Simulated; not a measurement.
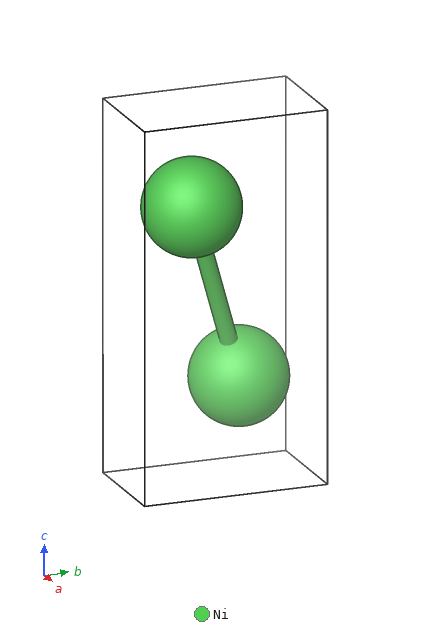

Crystal structure, ball-and-stick style, seen slightly off an axis. The lines enclose the conventional unit cell; boundary atoms appear with their images. Cell: a = 2.51 Å, b = 2.51 Å, c = 3.98 Å, α = 90.00°, β = 90.00°, γ = 120.00°.

The picture shows a generated cell, made by putting these elements into a known structure type (the compound may or may not exist in this form); the geometry isn't optimised. A calculation with the program used it as input.

Question: Explain the picture.

Answer: The element is nickel. Symmetry: P6_3/mmc (No. 194), primitive hexagonal lattice. In terms of structure types, this is hexagonal close-packed (Mg type). The cell holds two atoms. Each Ni has twelve Ni in an anticuboctahedral arrangement at about 2.5 Å. The bonds build a three-dimensional framework.

Calculation details: DFT, PAW plane waves, r2SCAN; a basis cut at 500 eV, k-point mesh 11×11×6, Fermi-Dirac smearing of 0.032 eV, collinear spins.

Question: Which atoms carry magnetic moments in this run, and how do they order?

Answer: The state reached is ferromagnetic. Sizes: Ni 0.9 μB; net moment 1.6 μB in the run's cell of 2 atoms.

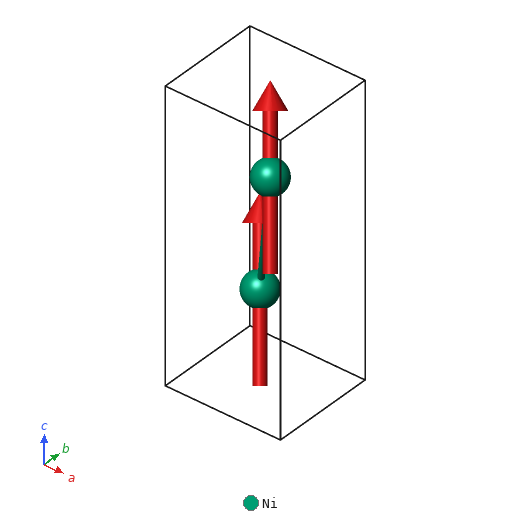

Site moments above 0.25 μB as arrows, small induced ones on non-metal atoms left out (red along the largest or up, blue against, purple across). The run's cell of 2 atoms is drawn.

Question: What is the electronic character?

Answer: No gap: in this calculation bands cross the Fermi level.

Question: Is this an equilibrium geometry for the method given?

Answer: No. All forces vanish to within 0.01 eV/Å. The pressure is -6.7 GPa, so the cell would contract. The stress isn't hydrostatic: its largest component is 9.1 GPa in size.

The run behind this (2 atoms in its input) took 28 s of wall time on one thread (processor not recorded). The program was a development build.
